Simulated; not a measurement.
# Run report: Ge, band-structure calculation

System: Ge (P-3m1, 10 atoms in the cell).
Method: DFT PBEsol, scalar-relativistic, plane waves, PAW, no spin polarisation.

The structure was made by a generator, so it may or may not be a known phase. Figures and captions count atoms from 1; the log counts them from 0 in places.

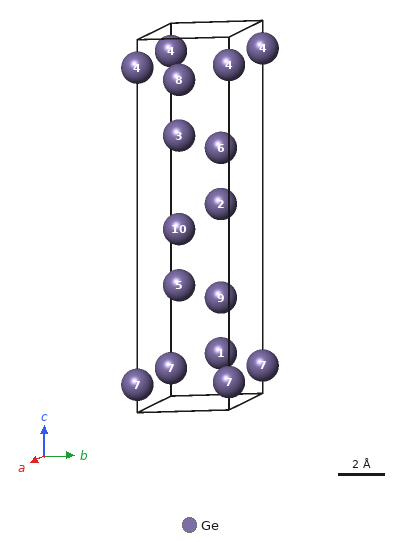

**Figure 1.** The structure as given in the input (spheres-only view of the cell of the calculation, seen slightly off an axis; atoms are numbered from 1 in the order of the input). An atom can appear more than once, as a periodic image.

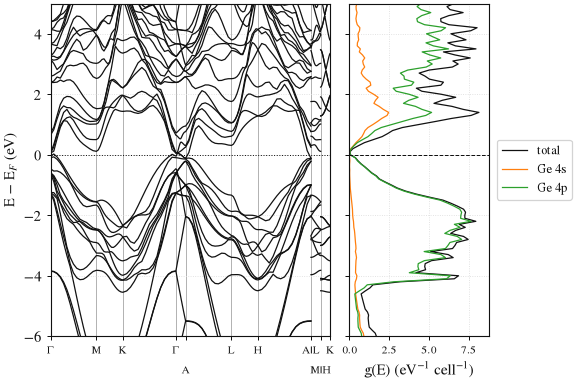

**Figure 2.** Band structure along Γ–M–K–Γ–A–L–H–A|L–M|H–K and density of states (projected on Löwdin-orthogonalised atomic shells), with energies from the Fermi level. Bands cross the Fermi level: a metal at this level of theory.

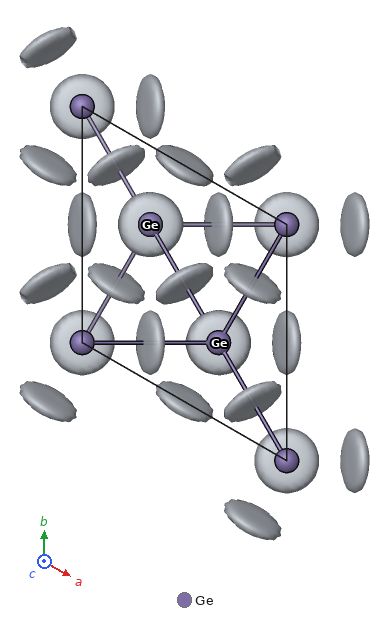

**Figure 3.** Isosurface of the ELF at 0.7 (grey), seen along the c axis. Only the valence region is drawn (cores and ρ < 0.01 e/Å³ removed). Sticks mark near contacts. The outline is the cell set on symmetry axes. Values along some short contacts: Ge–Ge (2.49 Å): the ELF peaks at about 0.80 between the atoms, as expected for localised, shared-pair bonding. The fields are those of the smooth PAW valence density.

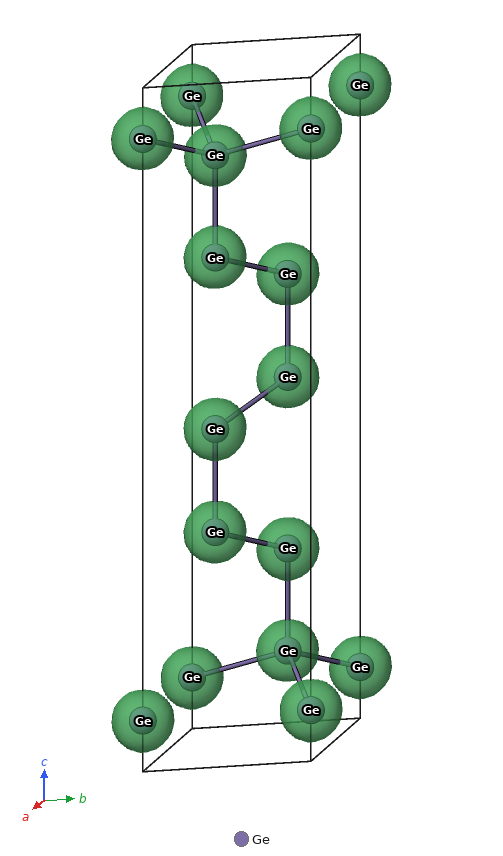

**Figure 4.** Isosurface of the valence pseudo-density at 1 e/Å³ (green), seen slightly off an axis. Sticks mark near contacts. The outline is the cell set on symmetry axes. At this value the density breaks into separate islands; it holds about 70 % of the electrons treated as valence (semicore included). It is pinched off along the Ge–Ge (2.49 Å) contacts. On the grid the lowest density along these lines, outside the cores, is 0.45 e/Å³ (Ge–Ge, 2.49 Å).

The input and output of the run follow.

Input file:
```yaml
crystal:
  lattice:
    - [4.0674616147, 0.0, 0.0]
    - [-2.0337308074, 3.5225250873, 0.0]
    - [0.0, 0.0, 16.6656112]
  atoms:
    - { symbol: Ge, position: [0.3333333333, 0.6666666667, 0.12477] }
    - { symbol: Ge, position: [0.3333333333, 0.6666666667, 0.525099] }
    - { symbol: Ge, position: [0.6666666667, 0.3333333333, 0.725783] }
    - { symbol: Ge, position: [0.0, 0.0, 0.925208] }
    - { symbol: Ge, position: [0.6666666667, 0.3333333333, 0.324299] }
    - { symbol: Ge, position: [0.3333333333, 0.6666666667, 0.675701] }
    - { symbol: Ge, position: [0.0, 0.0, 0.074792] }
    - { symbol: Ge, position: [0.6666666667, 0.3333333333, 0.87523] }
    - { symbol: Ge, position: [0.3333333333, 0.6666666667, 0.274217] }
    - { symbol: Ge, position: [0.6666666667, 0.3333333333, 0.474901] }
basis:
  ecutwfc: 420
kpoints:
  mp_grid: { grid: [12, 12, 4] }
  band_path:
    path:
      - [[0.0, 0.0, 0.0], [0.5, 0.0, 0.0], [0.33333333, 0.33333333, 0.0], [0.0, 0.0, 0.0], [0.0, 0.0, 0.5], [0.5, 0.0, 0.5], [0.33333333, 0.33333333, 0.5], [0.0, 0.0, 0.5]]
      - [[0.5, 0.0, 0.5], [0.5, 0.0, 0.0]]
      - [[0.33333333, 0.33333333, 0.5], [0.33333333, 0.33333333, 0.0]]
    npoints: 14
hamiltonian:
  xc: pbesol
scf:
  occupations: { method: gaussian, width: 0.1 }
  n_extra_bands: 25
output:
  forces: true
  stress: true
  eigenvalues: true
  populations: true
  dos: { projected: true, de: 0.02, nscf_kmesh: { grid: [15, 15, 5] } }
  bader: true
  write_density: true
  write_potential: true
  elf: true
  volumetric_format: npy
```

Launch command:
```bash
dft run input.yaml --threads 4 --pin off --max-ram 8192MiB --backend cpu --events-out ev --progress --plain --runs-dir out
```

The program's output:
```
scf.n_extra_bands = 25 over 70 filled bands (N_el = 140.0): the run solves 95 bands
Engine: dft, aarch64-unknown-linux-gnu
Pseudopotentials: kind: paw
Pseudopotential: Ge, paw, valence charge 14, recommended cutoff 420 eV (normal), Ge.paw
Functional definition: PBEsol
  exchange = pbesol_x
  correlation = pbesol_c
Crystal: 10 atoms, lattice volume = 238.780 Å³
Basis set: ecut = 420 eV, 4675 PW (Γ), exchange–correlation on 60×60×240 points (8 copies of the dense FFT grid, shifted against one another)
Bands: 95, of which v1, the nominal top of the filled ones, is band 70 counted from 1 (69 counted from 0)
Symmetry: 12 space group operations
Space group: P-3m1 (ITA 164), of the structure as read, at distance tolerance 6.2e-5 Å
k-points: 69 of 576
Non-local potential: Ge, projectors of the file, l = 0: 2, l = 1: 2, l = 2: 3, l = 3: 1
PAW form: soft (Blöchl's): semilocal exchange-correlation on the pseudo side does not see the compensation charge
PAW frozen core: Ge, regenerated for the run's functional, and the local potential with it (the file was generated under x = pbe(κ = 0.804, μ = 0.2195149727645171), c = pbe(β = 0.06672455060314922))
PAW one-centre angular grid: Ge, 590 points (default); XC on 64 Gauss nodes
Initial density: superposition of atomic densities (neutral atoms: chi_scale 0, normalization atom), corrected by the library's trained network
Initial wavefunctions: pseudopotential atomic-orbital guess
Functional: x = pbesol(κ = 0.804, μ = 0.12345679012345678), c = pbesol(β = 0.046)
SCF iter   1: F=—  HF=-42534.824444 eV  |F-HF|=—  |Δ(HF+E_count)|=         —  Δρ=2.66e-3  dr2=2.29e-2  ethr=1.77e-3  ⟨swp⟩=5.3  Hψ=23478  notcnv=0  defer=170
preconditioner: auto → LDOS  [metal: Δε(μ)=0.035 eV  Ē_g=23.980 eV  σ=0.100 eV  W_gap=0.19  n_scr=66 (ndim 8)  ℏωp=28.4 eV  f_vac=0.090  D(μ)=0.31/eV (n_scr^D=2)  β→1.0]
SCF iter   2: F=—  HF=-42534.817636 eV  |F-HF|=—  |Δ(HF+E_count)|=   6.81e-3  Δρ=8.36e-4  dr2=5.74e-3  ethr=1.64e-5  ⟨swp⟩=3.0  Hψ=12532  notcnv=0  defer=341
SCF iter   3: F=—  HF=-42534.817588 eV  |F-HF|=—  |Δ(HF+E_count)|=   4.80e-5  Δρ=6.89e-4  dr2=1.29e-2  ethr=4.10e-6  ⟨swp⟩=2.0  Hψ=10107  notcnv=0  defer=341
SCF iter   4: F=—  HF=-42534.816213 eV  |F-HF|=—  |Δ(HF+E_count)|=   1.38e-3  Δρ=3.55e-4  dr2=1.19e-3  ethr=4.10e-6  ⟨swp⟩=2.0  Hψ=5951  notcnv=0  defer=341
SCF iter   5: F=—  HF=-42534.815947 eV  |F-HF|=—  |Δ(HF+E_count)|=   2.66e-4  Δρ=8.99e-5  dr2=1.20e-4  ethr=8.47e-7  ⟨swp⟩=3.0  Hψ=10148  notcnv=0  defer=341
SCF iter   6: F=—  HF=-42534.815934 eV  |F-HF|=—  |Δ(HF+E_count)|=   1.32e-5  Δρ=3.27e-5  dr2=1.84e-5  ethr=8.61e-8  ⟨swp⟩=2.7  Hψ=8910  notcnv=0  defer=341
SCF iter   7: F=—  HF=-42534.816006 eV  |F-HF|=—  |Δ(HF+E_count)|=   7.18e-5  Δρ=4.65e-6  dr2=1.05e-7  ethr=1.31e-8  ⟨swp⟩=2.0  Hψ=7024  notcnv=0  defer=310
SCF iter   8: F=-42534.816006 eV  HF=-42534.816006 eV  |F-HF|=6.72e-9  |Δ(HF+E_count)|=   1.07e-8  Δρ=1.97e-6  dr2=8.70e-9  ethr=7.14e-11  ⟨swp⟩=12.3  Hψ=41143  notcnv=0
SCF 1 converged in 8 iterations: F = -42534.816006 eV  dr2 = 8.70e-9
  greatest PAW one-centre occupation: 0.998 electrons in one spin orbital (limit 2), on the Ge atom at site 9 (counted from 0), in its partial waves of l = 2
NSCF: frozen V_eff on 129 k-points
NSCF: frozen V_eff on 119 k-points
SCF converged after 8 iterations
Free energy (F): -42534.816006 eV
Harris-Foulkes:  -42534.816006 eV  (|F-HF|=6.72e-9)
Internal energy: -42534.814444 eV  (E = F + TS)
E sigma→0 (E₀):  -42534.815225 eV
Entropy (-TS):   -0.001561 eV (-0.156 meV/atom)
Fermi energy:    7.759351 eV
--- Per-component energies (eV) ---
  E_band       = -1596.729044
  E_kinetic    = 1108.886005
  E_local      = -25116.829003  (includes V_loc(G=0)·N_el)
  E_nonlocal   = 4198.041170
  E_hartree    = 10992.555480
  E_xc         = -746.351482
  E_vxc        = -642.906727  (∫ρ·V_xc dr)
  E_paw        = -19789.048718  (= ΣΔE_a)
  E_vpaw       = -3129.044208  (= ΣTr[D̂ρ^β])
  E_aug_tail   = 0.003190  (compensation charges beyond the density's cutoff)
  E_ewald      = -13191.250449
  E_core_change = 9.179362  (= ΣΔE_core)
  E_smearing   = -0.001561  (= −TS)
  E_closure    = 0.000000  (closes the sum)
  Σ components = -42534.816006   (vs F -42534.816006, Δ=0.00e0)
--- Forces (eV/Å), atoms counted from 1 ---
  atom   1  Ge    -0.00000000    -0.00000000    -0.00003663
  atom   2  Ge     0.00000000     0.00000000    -0.00828848
  atom   3  Ge    -0.00000000    -0.00000000    -0.00187597
  atom   4  Ge    -0.00000000    -0.00000000    -0.00101162
  atom   5  Ge    -0.00000000    -0.00000000    -0.00608938
  atom   6  Ge     0.00000000     0.00000000     0.00608938
  atom   7  Ge     0.00000000     0.00000000     0.00101162
  atom   8  Ge     0.00000000     0.00000000     0.00003663
  atom   9  Ge     0.00000000     0.00000000     0.00187597
  atom  10  Ge    -0.00000000    -0.00000000     0.00828848
  max |Σ_I F_I| component: 2.78e-17 eV/Å
--- Stress (GPa, compression-positive) ---
       -2.721099       0.000000      -0.000000
       -0.000000      -2.721099      -0.000000
       -0.000000      -0.000000      -2.739525
  P = ⅓ Tr σ = -2.7272 GPa (-27.272 kbar)
--- Band table (eV; the first three rows and the last of 69) ---
  k-point 0: bands = ["-17.0243", "-17.0243", "-17.0168", "-17.0168", "-17.0043", "-17.0043", "-17.0029", "-17.0029", "-16.9995", "-16.9905", "-16.9873", "-16.9799", "-16.9799", "-16.9711", "-16.9650", "-16.9645", "-16.9645", "-16.9458", "-16.9458", "-16.9415", "-16.9415", "-16.9306", "-16.9306", "-16.9108", "-16.9108", "-16.8156", "-16.8156", "-16.8066", "-16.8066", "-16.7991", "-16.7936", "-16.7936", "-16.7897", "-16.7888", "-16.7888", "-16.7857", "-16.7803", "-16.7753", "-16.7753", "-16.7722", "-16.7645", "-16.7645", "-16.7526", "-16.7526", "-16.7515", "-16.7515", "-16.7429", "-16.7429", "-16.7286", "-16.7286", "-4.6521", "-4.1987", "-4.1890", "-3.0414", "-3.0305", "0.9266", "0.9672", "3.9106", "3.9212", "6.4867", "6.4867", "6.5088", "6.5088", "7.1452", "7.1452", "7.1651", "7.1651", "7.2974", "7.6614", "7.7146", "7.8154", "7.8190", "7.8190", "8.4039", "8.4840", "10.1504", "10.1504", "10.3470", "10.9216", "10.9216", "11.0097", "11.0097", "11.4266", "11.4266", "11.9019", "11.9019", "12.1513", "12.1538", "13.7652", "14.7857", "14.8486", "15.2144", "15.5443", "15.5443", "15.8495"]
  k-point 1: bands = ["-17.0243", "-17.0243", "-17.0166", "-17.0166", "-17.0062", "-17.0062", "-17.0007", "-17.0007", "-16.9995", "-16.9907", "-16.9871", "-16.9809", "-16.9809", "-16.9712", "-16.9650", "-16.9628", "-16.9628", "-16.9489", "-16.9489", "-16.9388", "-16.9388", "-16.9311", "-16.9311", "-16.9108", "-16.9108", "-16.8157", "-16.8157", "-16.8059", "-16.8059", "-16.7991", "-16.7960", "-16.7960", "-16.7894", "-16.7863", "-16.7858", "-16.7858", "-16.7800", "-16.7772", "-16.7772", "-16.7722", "-16.7633", "-16.7633", "-16.7544", "-16.7544", "-16.7503", "-16.7503", "-16.7429", "-16.7429", "-16.7286", "-16.7286", "-4.6234", "-4.3908", "-3.9470", "-3.3452", "-2.7891", "0.5242", "1.5471", "3.0603", "4.8109", "6.4297", "6.4297", "6.6088", "6.6088", "6.6228", "6.9441", "6.9441", "7.3764", "7.3764", "7.6352", "7.7593", "7.7593", "7.8825", "8.1754", "8.2908", "8.6259", "10.2180", "10.2180", "10.4072", "10.7011", "10.7011", "11.1998", "11.1998", "11.3434", "11.4128", "11.4128", "11.8854", "11.8854", "13.0323", "13.8975", "14.6198", "14.7539", "15.1182", "15.1764", "15.4731", "15.4731"]
  k-point 2: bands = ["-17.0243", "-17.0243", "-17.0163", "-17.0163", "-17.0072", "-17.0072", "-16.9995", "-16.9994", "-16.9994", "-16.9908", "-16.9870", "-16.9820", "-16.9820", "-16.9712", "-16.9650", "-16.9608", "-16.9608", "-16.9515", "-16.9515", "-16.9369", "-16.9369", "-16.9318", "-16.9318", "-16.9108", "-16.9108", "-16.8158", "-16.8158", "-16.8050", "-16.8050", "-16.7991", "-16.7979", "-16.7979", "-16.7889", "-16.7870", "-16.7813", "-16.7813", "-16.7811", "-16.7811", "-16.7797", "-16.7723", "-16.7620", "-16.7620", "-16.7558", "-16.7558", "-16.7497", "-16.7497", "-16.7430", "-16.7430", "-16.7286", "-16.7286", "-4.5514", "-4.5192", "-3.6602", "-3.6578", "-2.6903", "0.3667", "2.2558", "2.2703", "5.7202", "5.7283", "6.4073", "6.4073", "6.7518", "6.7518", "6.7663", "6.7663", "7.5468", "7.5468", "7.6181", "7.6398", "7.6398", "8.0074", "8.0587", "8.5220", "8.7059", "10.3376", "10.3376", "10.5192", "10.5192", "10.6983", "10.7272", "11.3383", "11.3383", "11.3616", "11.3616", "11.8671", "11.8671", "13.9247", "13.9415", "14.1283", "14.4204", "14.9383", "15.2156", "15.4241", "15.4241"]
  k-point 68: bands = ["-17.0487", "-17.0487", "-17.0400", "-17.0337", "-17.0320", "-17.0320", "-17.0296", "-17.0134", "-17.0113", "-17.0113", "-16.9518", "-16.9485", "-16.9485", "-16.9233", "-16.9233", "-16.9000", "-16.8977", "-16.8977", "-16.8910", "-16.8861", "-16.8829", "-16.8829", "-16.8808", "-16.8763", "-16.8719", "-16.8719", "-16.8692", "-16.8692", "-16.8564", "-16.8564", "-16.8455", "-16.8427", "-16.8427", "-16.8306", "-16.8306", "-16.8270", "-16.8187", "-16.8158", "-16.8052", "-16.8052", "-16.7376", "-16.7337", "-16.7337", "-16.7270", "-16.7270", "-16.7165", "-16.7165", "-16.7158", "-16.7134", "-16.6971", "-1.8609", "-1.8609", "-1.8388", "-1.7555", "-1.7555", "-0.0782", "-0.0782", "0.0244", "0.1687", "0.1687", "3.2632", "3.6213", "3.6695", "3.6695", "4.4341", "4.7625", "4.7625", "5.2829", "5.7116", "5.7116", "9.0447", "9.0447", "9.6715", "9.9975", "11.2307", "11.2307", "11.9036", "11.9036", "12.9276", "13.1612", "13.2541", "13.2541", "13.4304", "13.4304", "13.7269", "13.7717", "13.7717", "13.7839", "14.3578", "14.3578", "14.6118", "15.3514", "15.3745", "15.3745", "15.9576"]
--- Löwdin populations: 10 sites ---
  site symbol       q [e]
     0     Ge     13.9803
     1     Ge     13.9838
     2     Ge     13.9800
     3     Ge     13.9811
     4     Ge     13.9828
     5     Ge     13.9828
     6     Ge     13.9811
     7     Ge     13.9803
     8     Ge     13.9800
     9     Ge     13.9838
  spilling = 0.001314 (of n_electrons = 140.000000)
--- Bader charges: 10 sites ---
  site symbol  charge [e]  shift [e]
     0     Ge      0.0019     0.0000
     1     Ge     -0.0035     0.0000
     2     Ge     -0.0006     0.0000
     3     Ge      0.0005     0.0000
     4     Ge      0.0016     0.0000
     5     Ge      0.0016     0.0000
     6     Ge      0.0005     0.0000
     7     Ge      0.0019     0.0000
     8     Ge     -0.0006     0.0000
     9     Ge     -0.0035     0.0000
  estimated error of the sums over rays = 9.2e-5 e
```

File bader_charges.tsv:
```
# site	symbol	x_ang	y_ang	z_ang	partial_charge_e	electrons	volume_ang3	relative_density_drop	shared_charge_e	partial_wave_shift_e
# quadrature_error_electrons = 9.2e-5
0	Ge	0.0000	2.3484	2.0794	0.00194	31.99806	23.80	-	0.00194	0.00000
1	Ge	0.0000	2.3484	8.7511	-0.00347	32.00347	24.00	-	-0.00347	0.00001
2	Ge	2.0337	1.1742	12.0956	-0.00062	32.00062	23.68	-	-0.00062	0.00001
3	Ge	0.0000	0.0000	15.4192	0.00054	31.99946	23.82	-	0.00054	0.00000
4	Ge	2.0337	1.1742	5.4046	0.00161	31.99839	24.09	-	0.00161	0.00001
5	Ge	0.0000	2.3484	11.2610	0.00162	31.99838	24.09	-	0.00162	0.00001
6	Ge	0.0000	0.0000	1.2465	0.00054	31.99946	23.82	-	0.00054	0.00000
7	Ge	2.0337	1.1742	14.5862	0.00194	31.99806	23.80	-	0.00194	0.00000
8	Ge	0.0000	2.3484	4.5700	-0.00062	32.00062	23.68	-	-0.00062	0.00001
9	Ge	2.0337	1.1742	7.9145	-0.00348	32.00348	24.00	-	-0.00348	0.00001
```

File populations.tsv:
```
# site	symbol	l	j	q
# orbitals = lowdin
# n_electrons = 140.000000
# spilling = 0.001314
0	Ge	0_4S	-	1.359614
0	Ge	1_4P	-	2.623945
0	Ge	2_3D	-	9.996762
1	Ge	0_4S	-	1.360985
1	Ge	1_4P	-	2.625940
1	Ge	2_3D	-	9.996840
2	Ge	0_4S	-	1.357362
2	Ge	1_4P	-	2.625845
2	Ge	2_3D	-	9.996775
3	Ge	0_4S	-	1.360294
3	Ge	1_4P	-	2.624089
3	Ge	2_3D	-	9.996766
4	Ge	0_4S	-	1.364609
4	Ge	1_4P	-	2.621399
4	Ge	2_3D	-	9.996826
5	Ge	0_4S	-	1.364609
5	Ge	1_4P	-	2.621399
5	Ge	2_3D	-	9.996826
6	Ge	0_4S	-	1.360294
6	Ge	1_4P	-	2.624089
6	Ge	2_3D	-	9.996766
7	Ge	0_4S	-	1.359614
7	Ge	1_4P	-	2.623945
7	Ge	2_3D	-	9.996762
8	Ge	0_4S	-	1.357362
8	Ge	1_4P	-	2.625845
8	Ge	2_3D	-	9.996775
9	Ge	0_4S	-	1.360985
9	Ge	1_4P	-	2.625940
9	Ge	2_3D	-	9.996840
```

Key numbers:

- outcome: converged
- space group (tolerance 0.01 Å): P-3m1 (164)
- electrons treated: 140
- free energy: −42534.8160 eV
- Fermi energy: 7.759 eV
- gap on the k-point mesh: none (metallic)
- pressure: −2.73 GPa
- largest force (length of the vector): 0.008 eV/Å
- hardware: 4 threads of Arm Neoverse V2, 24 GiB of memory available, shared host
- wall time: 1.8 min (CPU time 7.3 min)
- peak memory: 2.1 GiB
